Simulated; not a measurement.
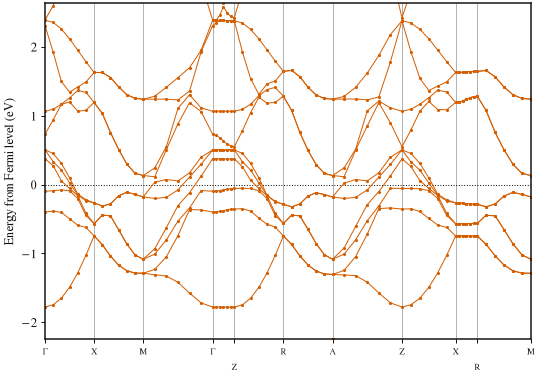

Band structure of SrMnPF, space group P4/nmm (No. 129), 8 atoms in the cell. Computed with an electronic-structure code: DFT with PBE, PAW plane waves, no spin polarisation, 8×8×4 k mesh, 420 eV cutoff. Energies are counted from the Fermi level. The path runs straight from each named point to the next. The path has few k points, so lines between them are rough.

A metal: bands cross the Fermi level along this path. The last band that the electron count would fill rises to 0.50 eV above the Fermi level at Γ, leaving holes there, and the next band dips to 0.32 eV below it between R and A, holding electrons: an overlap of 0.83 eV. At X the nearest levels lie 0.27 eV below and 1.19 eV above the Fermi level.

The run has no spin polarisation, so a magnetic state may lie lower. The structure was built from a prototype or by substitution, so it need not be a known phase. The atoms aren't at rest in this cell (largest force 1.9 eV/Å), so the relaxed material can differ. The cell is at −11 GPa in this functional.

The run behind this (8 atoms in its input) took 86 s of wall time on one thread (processor not recorded). The program was a development build.
